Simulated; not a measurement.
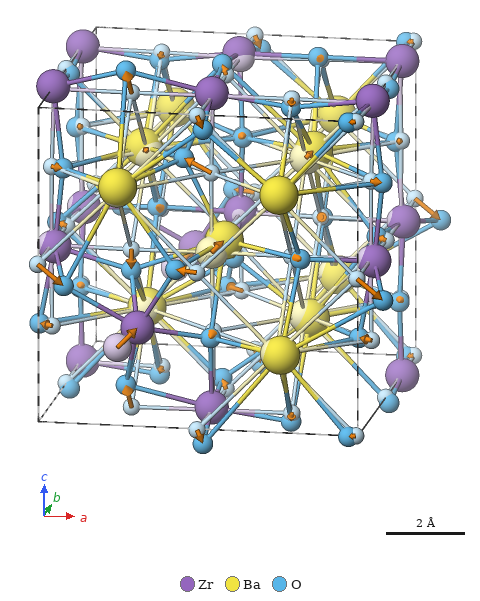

A relaxation of a defect cell of composition Zr8Ba8O24. The starting structure is drawn faded, the final one solid; orange arrows show the displacements, at their true length.

The picture is a ball-and-stick view of the cell of the calculation (origin shifted), seen slightly off an axis.

Method: DFT, PBEsol, PAW, plane waves.

Input file:
```yaml
crystal:
  lattice:
    - [8.361961, 0.000000, 0.000000]
    - [0.000000, 8.361961, 0.000000]
    - [0.000000, 0.000000, 8.361961]
  atoms:
    - { symbol: Zr, position: [0.000088, 0.999368, 0.000083] }
    - { symbol: Zr, position: [0.254070, 0.248104, 0.749964] }
    - { symbol: Zr, position: [0.248929, 0.749643, 0.249349] }
    - { symbol: Zr, position: [0.249764, 0.748632, 0.742766] }
    - { symbol: Zr, position: [0.748230, 0.248880, 0.251486] }
    - { symbol: Zr, position: [0.755966, 0.252829, 0.747755] }
    - { symbol: Zr, position: [0.750997, 0.751677, 0.245931] }
    - { symbol: Zr, position: [0.748978, 0.750663, 0.751374] }
    - { symbol: Ba, position: [0.998245, 0.999928, 0.497583] }
    - { symbol: Ba, position: [0.999834, 0.496449, 0.000069] }
    - { symbol: Ba, position: [0.003029, 0.498841, 0.495722] }
    - { symbol: Ba, position: [0.497902, 0.000867, 0.003071] }
    - { symbol: Ba, position: [0.500336, 0.002954, 0.499685] }
    - { symbol: Ba, position: [0.495795, 0.501484, 0.996904] }
    - { symbol: Ba, position: [0.499345, 0.499318, 0.498627] }
    - { symbol: Ba, position: [0.250770, 0.245988, 0.252023] }
    - { symbol: O, position: [0.255076, 0.249922, 0.999569] }
    - { symbol: O, position: [0.247704, 0.253850, 0.502573] }
    - { symbol: O, position: [0.252703, 0.750576, 0.000993] }
    - { symbol: O, position: [0.253449, 0.748280, 0.496424] }
    - { symbol: O, position: [0.749832, 0.251313, 0.993291] }
    - { symbol: O, position: [0.749339, 0.247871, 0.501118] }
    - { symbol: O, position: [0.751083, 0.748596, 0.999749] }
    - { symbol: O, position: [0.752481, 0.751712, 0.500264] }
    - { symbol: O, position: [0.998038, 0.251457, 0.247843] }
    - { symbol: O, position: [0.999224, 0.247541, 0.747985] }
    - { symbol: O, position: [0.000358, 0.746474, 0.251623] }
    - { symbol: O, position: [0.003263, 0.747396, 0.748532] }
    - { symbol: O, position: [0.500028, 0.250947, 0.249126] }
    - { symbol: O, position: [0.500670, 0.249410, 0.750396] }
    - { symbol: O, position: [0.501605, 0.746657, 0.247990] }
    - { symbol: O, position: [0.501660, 0.755568, 0.747445] }
    - { symbol: O, position: [0.247842, 0.000318, 0.249650] }
    - { symbol: O, position: [0.249206, 0.000644, 0.749399] }
    - { symbol: O, position: [0.252822, 0.500121, 0.252582] }
    - { symbol: O, position: [0.248934, 0.501992, 0.751235] }
    - { symbol: O, position: [0.750417, 0.997594, 0.253962] }
    - { symbol: O, position: [0.745916, 0.998572, 0.753662] }
    - { symbol: O, position: [0.749949, 0.501738, 0.247668] }
    - { symbol: O, position: [0.749283, 0.500041, 0.748127] }
  symmetry: { detect: false }
kpoints:
  mp_grid: { grid: [1, 1, 1], shift: [0.25, 0.25, 0.25] }
hamiltonian:
  xc: pbesol
scf:
  occupations: { method: fermi_dirac, width: 0.01 }
relax:
  f_tol: 0.03
  max_steps: 80
  escape_saddle: false
  adjacent_minimum: "off"
output:
  forces: true
  eigenvalues: true
  populations: true
```

Launched with:
```bash
dft run in.yaml --threads 8 --pin off --max-ram 13300MiB --runs-dir r --events-out ev --progress --plain
```

**What happened in the run?**

The largest moves, 0.87 Å, are those of O35 and O37. O35 goes roughly along [0 1 −2]. Largest moves by element: O 0.87 Å, Zr 0.77 Å, Ba 0.48 Å. The cell stays as it was. Near-neighbour distances that change, for instance: Zr1–O17 2.989 → 2.081 Å, Ba14–O19 2.911 → 3.817 Å, Ba13–O37 2.932 → 3.819 Å, Zr1–O25 2.956 → 2.081 Å. New near contacts form: Zr1–O17 (2.99 → 2.08 Å), Zr1–O19 (2.96 → 2.24 Å), Zr1–O25 (2.96 → 2.08 Å), Zr1–O26 (2.96 → 2.23 Å). Near contacts open: Ba13–O37 (2.93 → 3.82 Å), Ba14–O19 (2.91 → 3.82 Å). Among the angles between lasting bonds that change: Zr3–O35–Ba16 178.4° → 131.7°, Zr2–O18–Ba16 176.2° → 131.6°, Zr2–O26–Zr6 178.6° → 139.2°. Over 32 accepted moves (34 points after the start) the energy falls by 13.741 eV per cell of the calculation. Largest force component: 6.5 eV/Å at the start, 0.0069 eV/Å at the end. The line search rejected the trial step at point 20 of the run, counted from 0. 1 step only repeated the SCF at the same geometry.

Limits of the set-up: the periodic images lie only 8.4 Å apart, so the values are limited by the cell's size.

The PBEsol relaxation behind this (40 atoms in its input) took 65 s on 8 threads of Intel Xeon 6975P-C. The host was shared, and the program was a development build.
